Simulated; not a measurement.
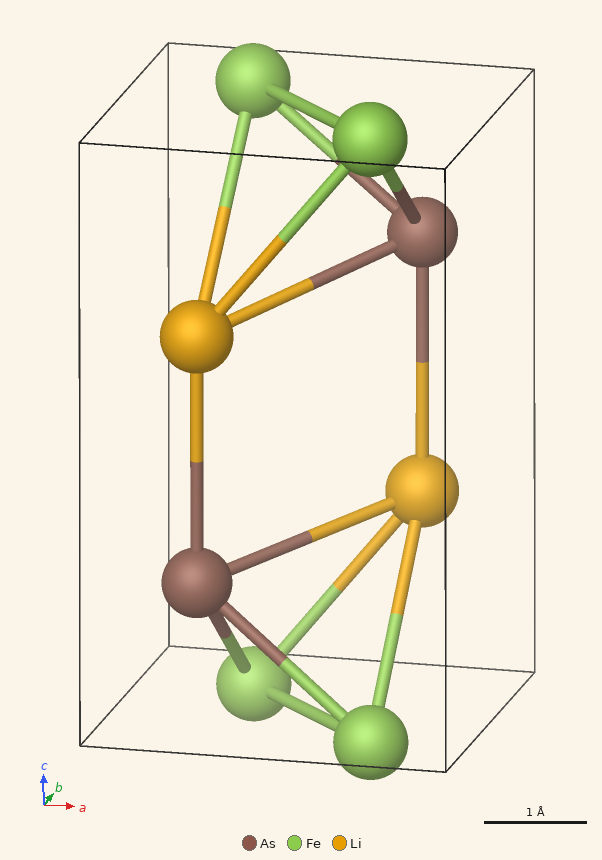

Figure: ball-and-stick view slightly off an axis. The simulation cell is outlined; an atom on or near a face, edge or corner is repeated at each equivalent position.

```cif
data_structure
_symmetry_space_group_name_H-M 'P 1'
_symmetry_Int_Tables_number 1
_cell_length_a 3.7117
_cell_length_b 3.7401
_cell_length_c 6.2007
_cell_angle_alpha 90.294
_cell_angle_beta 90.489
_cell_angle_gamma 89.535
_cell_volume 86.07
loop_
_atom_site_label
_atom_site_type_symbol
_atom_site_fract_x
_atom_site_fract_y
_atom_site_fract_z
_atom_site_occupancy
As1 As 0.25404 0.27220 0.23664 1
As2 As 0.76135 0.72655 0.76469 1
Fe1 Fe 0.73300 0.25472 0.99554 1
Fe2 Fe 0.29877 0.72468 0.99608 1
Li1 Li 0.26009 0.24726 0.64899 1
Li2 Li 0.75166 0.75863 0.33048 1
```

Method used: DFT, PAW plane waves, r2SCAN. It ran with a basis cut at 500 eV, the zone sampled with 5×5×3 points, cold smearing of 0.015 eV, collinear spins.

> Which atoms carry moments, and how do they order in this cell?

In the lowest state found: ferromagnetic (within this cell). Site moments: 2 Fe +2.4 to +2.5 μB. The net spin moment of the whole cell is 5.0 μB.

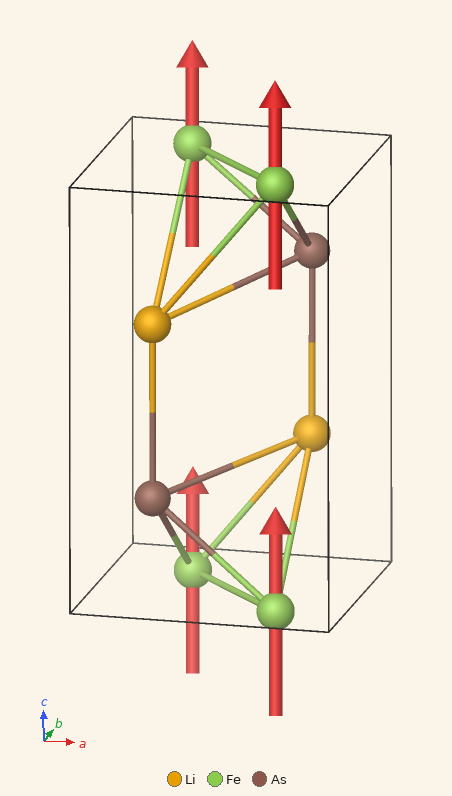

Arrows are the site magnetic moments above 0.25 μB (those induced on non-metal atoms are left out); longer means larger, and red and blue are up and down (without spin-orbit coupling the axis itself is arbitrary).

The geometry is that of a known structure type with the cell strained and the atoms shaken on purpose, without relaxation. The program was used for an electronic-structure calculation on it.

At this level of theory the cell isn't at rest (compressed, at 9 GPa and force components up to 2.2 eV/Å), so its distances can differ from those at equilibrium, the more so the softer the solid, and its magnetic state may change on relaxation.

The run behind this (6 atoms in its input) took 3.7 min of wall time on one thread of Arm Neoverse V1. The command was `dft run input.yaml --threads 1 --pin off --max-ram 2560MiB --backend cpu --events-out ev --progress --plain --runs-dir out`. The host was shared with other jobs. The program was a development build.
